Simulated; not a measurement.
**Run report: BN, single-point calculation (part 1 of 2)**

The run: single-point calculation of BN (2 atoms in the cell). Method and program: DFT, HSE06, plane waves, PAW, no spin polarisation (unnamed code).

The structure was built on a prototype by a generator. Some settings of this run were made unusual or wrong on purpose. The geometry comes from this level: r2SCAN.

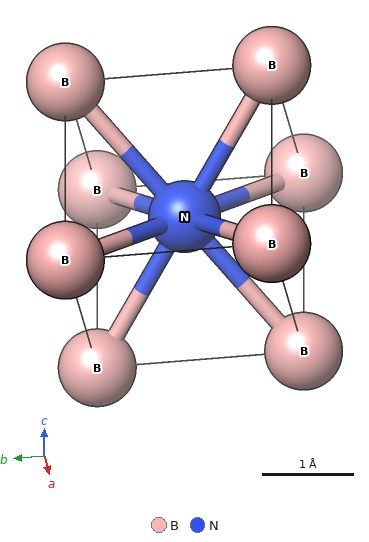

Fig. 1: The structure as given in the input (ball-and-stick view of the cell of the calculation, seen at an oblique angle). Near neighbours in the crystal (not all of them lie inside the picture): B has 8 N at 2.00 Å; N has 8 B at 2.00 Å.

### Input file
```yaml
crystal:
  lattice:
    - [2.3148041895, 0.0, 0.0]
    - [0.0, 2.3148041895, 0.0]
    - [0.0, 0.0, 2.3148041895]
  atoms:
    - { symbol: B, position: [0.0, 0.0, 0.0] }
    - { symbol: "N", position: [0.5, 0.5, 0.5] }
kpoints:
  mp_grid: { grid: [6, 6, 6] }
hamiltonian:
  xc: hse06
scf:
  occupations: { method: fermi_dirac, width: 0.02 }
  n_extra_bands: 4
  convergence: { dr2_threshold: 1.0 }
  max_iter: 67
output:
  forces: true
  stress: true
  eigenvalues: true
```

Hardware: 4 threads of Arm Neoverse V1, 24 GiB of memory available, shared host.

Command:
```bash
dft run input.yaml --threads 4 --pin off --max-ram 3686MiB --backend cpu --events-out ev --progress --plain --runs-dir out
```

### Output
```
Warning: scf.convergence.dr2_threshold = 1e0 eV is looser than this run's default, which is 1e-7 eV or tighter. The error in the forces grows as the threshold's square root, so leave the key out unless less accurate forces are enough
Warning: output.stress: scf.convergence.dr2_threshold = 1e0 eV is looser than the 2e-10 eV advised for a printed stress (1e-10 eV for each atom of the cell: 2). What an SCF threshold leaves in a stress goes as its square root, and in the free energy as the threshold itself, and one threshold admits the most on a small cell: of the crystals measured, under no hybrid functional and no lock of the moments, on runs that ended without the residual-converged pass, on stresses that held no estimate of that error, the worst erred by over 100 MPa in a component at 1e-7 eV an atom and by under 5 at 1e-10. Set scf.convergence.dr2_threshold to 2e-10 eV or tighter. The threshold is an SCF's pass mark: one that does not reach it within its budget of iterations ends unconverged, or closes short of it on a stop that the run arms, and scf.convergence.dr2_threshold's page says what that costs each kind of run
Warning: output.stress: scf.exx.energy_threshold = 1e-6 eV is looser than the 2e-8 eV advised for a stress under a hybrid functional (1e-8 eV for each atom of the cell: 2). Every SCF of the exchange loop can meet its threshold on dr2 while the loop round them stops early: no threshold on dr2 bounds what that leaves in the stress. Set scf.exx.energy_threshold to 2e-8 eV or tighter. The threshold is the loop's pass mark: a loop that does not reach it within its budget of cycles ends unconverged, and scf.exx.energy_threshold's page has the law
scf.n_extra_bands = 4 over 4 filled bands (N_el = 8.0): the run solves 8 bands
Engine: dft, aarch64-unknown-linux-gnu
Pseudopotentials: kind: paw
Pseudopotential: B, paw, valence charge 3, recommended cutoff 420 eV (normal), B.paw
Pseudopotential: N, paw, valence charge 5, recommended cutoff 420 eV (normal), N.paw
Functional definition: HSE06
  parameter a = 0.25
  parameter omega = 0.11/bohr
  exchange = pbe_x - a*pbe_x_sr(omega) + a*exact_x_sr(omega)
  correlation = pbe_c
Crystal: 2 atoms, lattice volume = 12.403 Å³
Basis set: ecut = 420 eV, 251 PW (Γ), exchange–correlation on 32×32×32 points (8 copies of the dense FFT grid, shifted against one another)
Bands: 8, of which v1, the nominal top of the filled ones, is band 4 counted from 1 (3 counted from 0)
Symmetry: 48 space group operations
Space group: Pm-3m (ITA 221), of the structure as read, at distance tolerance 2.3e-5 Å
k-points: 20 of 216
Non-local potential: B, projectors of the file, l = 0: 2, l = 1: 2, l = 2: 1
Non-local potential: N, projectors of the file, l = 0: 2, l = 1: 2, l = 2: 1
PAW form: soft (Blöchl's): semilocal exchange-correlation on the pseudo side does not see the compensation charge
PAW frozen core: B, regenerated for the run's functional, and the local potential with it (the file was generated under x = pbe(κ = 0.804, μ = 0.2195149727645171), c = pbe(β = 0.06672455060314922))
PAW frozen core: N, regenerated for the run's functional, and the local potential with it (the file was generated under x = pbe(κ = 0.804, μ = 0.2195149727645171), c = pbe(β = 0.06672455060314922))
PAW one-centre angular grid: B, 110 points (default); XC on 64 Gauss nodes
PAW one-centre angular grid: N, 110 points (default); XC on 64 Gauss nodes
Initial density: superposition of atomic densities (neutral atoms: chi_scale 0, normalization atom), corrected by the library's trained network
Initial wavefunctions: pseudopotential atomic-orbital guess
Functional: x = pbe(κ = 0.804, μ = 0.2195149727645171), c = pbe(β = 0.06672455060314922), warm-up for x = pbe(κ = 0.804, μ = 0.2195149727645171) + 0.25 (exact − pbe) at short range (hse, ω = 0.20786987370883472 Å⁻¹), c = pbe(β = 0.06672455060314922); HSE06 as pw.x's `hse` composes it (authors' and Libxc's form: `xc: wpbeh`)
iter 1 solved again at ethr=6.94e-4 eV; its pass at ethr=1.00e-1 eV (dr2=5.55e-2 eV) is discarded
SCF iter   1: F=—  HF=-534.886771 eV  |F-HF|=—  |Δ(HF+E_count)|=         —  Δρ=2.09e-2  dr2=5.67e-2  ethr=6.94e-4  ⟨swp⟩=2.9  Hψ=816  notcnv=0
preconditioner: auto → none  [insulator: Δε(μ)=0.063 eV  Ē_g=13.993 eV  σ=0.020 eV  W_gap=0.65  n_scr=0 (ndim 8)  ℏωp=29.8 eV  f_vac=0.000  D(μ)=1.98/eV (n_scr^D=26)]
iter 2 solved again at ethr=8.91e-6 eV; its pass at ethr=6.94e-4 eV (dr2=7.13e-4 eV) is discarded
SCF iter   2: F=—  HF=-534.875996 eV  |F-HF|=—  |Δ(HF+E_count)|=   1.08e-2  Δρ=2.49e-3  dr2=6.87e-4  ethr=8.91e-6  ⟨swp⟩=2.4  Hψ=637  notcnv=0
SCF iter   3: F=—  HF=-534.876056 eV  |F-HF|=—  |Δ(HF+E_count)|=   6.05e-5  Δρ=1.55e-3  dr2=2.10e-4  ethr=8.59e-6  ⟨swp⟩=2.0  Hψ=257  notcnv=0
SCF iter   4: F=—  HF=-534.876098 eV  |F-HF|=—  |Δ(HF+E_count)|=   4.11e-5  Δρ=1.70e-3  dr2=3.93e-4  ethr=2.63e-6  ⟨swp⟩=2.0  Hψ=251  notcnv=0
SCF iter   5: F=—  HF=-534.876076 eV  |F-HF|=—  |Δ(HF+E_count)|=   2.19e-5  Δρ=1.02e-3  dr2=1.41e-4  ethr=2.63e-6  ⟨swp⟩=2.0  Hψ=243  notcnv=0
SCF iter   6: F=-534.876062 eV  HF=-534.876063 eV  |F-HF|=9.75e-7  |Δ(HF+E_count)|=   1.28e-5  Δρ=9.40e-5  dr2=1.18e-6  ethr=1.76e-6  ⟨swp⟩=2.0  Hψ=243  notcnv=0
SCF 1 converged in 6 iterations: F = -534.876062 eV  dr2 = 1.18e-6
  greatest PAW one-centre occupation: 0.838 electrons in one spin orbital (limit 2), on the N atom at site 1 (counted from 0), in its partial waves of l = 0
Initial density: handed on by an earlier stage of this run
Initial wavefunctions: those handed on with the density
Functional: x = pbe(κ = 0.804, μ = 0.2195149727645171) + 0.25 (exact − pbe) at short range (hse, ω = 0.20786987370883472 Å⁻¹), c = pbe(β = 0.06672455060314922); HSE06 as pw.x's `hse` composes it (authors' and Libxc's form: `xc: wpbeh`)
Exchange kernel: α = 0.2500, screened, ω = 0.2079 Å⁻¹, Wigner–Seitz truncation, v(0) = 1015.6809 eV·Å³, q-mesh 6×6×6, nearest image of the exchange supercell L = 13.89 Å, pair-density grid 12×12×12, without the augmentation charges, whose exchange is taken in its separable form by FFT convolution over the k-point mesh (sized by the pseudopotential files, 16×16×16 at the most), smooth part of the exact exchange by density-matrix convolution
Frozen-core exchange: fock
iter 1 solved again at ethr=3.89e-4 eV; its pass at ethr=1.00e-1 eV (dr2=3.11e-2 eV) is discarded
SCF iter   1: F=—  HF=-534.181129 eV  |F-HF|=—  |Δ(HF+E_count)|=         —  Δρ=1.51e-2  dr2=3.17e-2  ethr=3.89e-4  ⟨swp⟩=2.9  Hψ=671  notcnv=0
preconditioner: auto → none  [insulator: Δε(μ)=0.378 eV  Ē_g=16.209 eV  σ=0.020 eV  W_gap=0.63  n_scr=0 (ndim 8)  ℏωp=29.8 eV  f_vac=0.000  D(μ)=2.61/eV (n_scr^D=56)]
SCF iter   2: F=—  HF=-534.170350 eV  |F-HF|=—  |Δ(HF+E_count)|=   1.08e-2  Δρ=8.26e-3  dr2=4.82e-3  ethr=3.76e-4  ⟨swp⟩=3.0  Hψ=382  notcnv=0
SCF iter   3: F=—  HF=-534.168674 eV  |F-HF|=—  |Δ(HF+E_count)|=   1.68e-3  Δρ=2.57e-3  dr2=1.14e-3  ethr=5.58e-5  ⟨swp⟩=2.8  Hψ=346  notcnv=0
SCF iter   4: F=—  HF=-534.168423 eV  |F-HF|=—  |Δ(HF+E_count)|=   2.52e-4  Δρ=8.57e-4  dr2=6.11e-4  ethr=6.95e-6  ⟨swp⟩=2.0  Hψ=288  notcnv=0
SCF iter   5: F=-534.168388 eV  HF=-534.168391 eV  |F-HF|=2.29e-6  |Δ(HF+E_count)|=   3.21e-5  Δρ=1.95e-4  dr2=3.09e-6  ethr=8.20e-7  ⟨swp⟩=2.2  Hψ=271  notcnv=0
SCF 2 converged in 5 iterations: F = -534.168388 eV  dr2 = 3.09e-6
  greatest PAW one-centre occupation: 0.839 electrons in one spin orbital (limit 2), on the N atom at site 1 (counted from 0), in its partial waves of l = 0
hybrid outer 1: dexx = +6.661e-3 eV, tail = 1.31e-3 eV
Exchange kernel: α = 0.2500, screened, ω = 0.2079 Å⁻¹, Wigner–Seitz truncation, v(0) = 1015.6809 eV·Å³, q-mesh 6×6×6, nearest image of the exchange supercell L = 13.89 Å, pair-density grid 12×12×12, without the augmentation charges, whose exchange is taken in its separable form by FFT convolution over the k-point mesh (sized by the pseudopotential files, 16×16×16 at the most), smooth part of the exact exchange by density-matrix convolution
Frozen-core exchange: fock
SCF iter   1: F=—  HF=-534.175545 eV  |F-HF|=—  |Δ(HF+E_count)|=         —  Δρ=1.55e-3  dr2=3.40e-4  ethr=8.20e-5  ⟨swp⟩=2.0  Hψ=321  notcnv=0
preconditioner: auto → none  [insulator: Δε(μ)=0.340 eV  Ē_g=16.124 eV  σ=0.020 eV  W_gap=0.63  n_scr=0 (ndim 8)  ℏωp=29.8 eV  f_vac=0.000  D(μ)=2.68/eV (n_scr^D=56)]
SCF iter   2: F=—  HF=-534.175426 eV  |F-HF|=—  |Δ(HF+E_count)|=   1.19e-4  Δρ=8.03e-5  dr2=6.44e-6  ethr=4.03e-6  ⟨swp⟩=2.4  Hψ=317  notcnv=0
SCF iter   3: F=—  HF=-534.175469 eV  |F-HF|=—  |Δ(HF+E_count)|=   4.28e-5  Δρ=1.45e-4  dr2=2.64e-6  ethr=3.85e-9  ⟨swp⟩=4.0  Hψ=446  notcnv=0
SCF iter   4: F=—  HF=-534.175468 eV  |F-HF|=—  |Δ(HF+E_count)|=   9.24e-7  Δρ=1.60e-5  dr2=1.40e-7  ethr=3.85e-9  ⟨swp⟩=3.0  Hψ=301  notcnv=0
SCF iter   5: F=—  HF=-534.175468 eV  |F-HF|=—  |Δ(HF+E_count)|=   7.86e-7  Δρ=1.81e-5  dr2=5.02e-8  ethr=9.92e-11  ⟨swp⟩=3.6  Hψ=425  notcnv=0
SCF iter   6: F=-534.175468 eV  HF=-534.175468 eV  |F-HF|=2.96e-12  |Δ(HF+E_count)|=   1.57e-8  Δρ=1.15e-6  dr2=4.46e-9  ethr=9.92e-11  ⟨swp⟩=2.9  Hψ=289  notcnv=0
SCF 3 converged in 6 iterations: F = -534.175468 eV  dr2 = 4.46e-9
  Residual-converged pass: ⟨swp⟩=2.1  Hψ=245  notcnv=0  max |occ|·‖R‖ = 2.3e-6 eV (tolerance 2.4e-6 eV)  dr2=4.46e-9  dr2_onsite=9.03e-12  max |Δocc| = 1.2e-13
hybrid outer 2: dexx = +4.715e-5 eV, tail = 3.24e-6 eV, Δε = 8.61e-2 eV (about 6.63e-4 eV left of the loop's levels)
Exchange kernel: α = 0.2500, screened, ω = 0.2079 Å⁻¹, Wigner–Seitz truncation, v(0) = 1015.6809 eV·Å³, q-mesh 6×6×6, nearest image of the exchange supercell L = 13.89 Å, pair-density grid 12×12×12, without the augmentation charges, whose exchange is taken in its separable form by FFT convolution over the k-point mesh (sized by the pseudopotential files, 16×16×16 at the most), smooth part of the exact exchange by density-matrix convolution
Frozen-core exchange: fock
```

Run time: the unnamed-code run behind this (2 atoms in its input) needed 6.7 s of wall time on 4 threads of Arm Neoverse V1. The machine was shared with other jobs. The unnamed code was a development build.
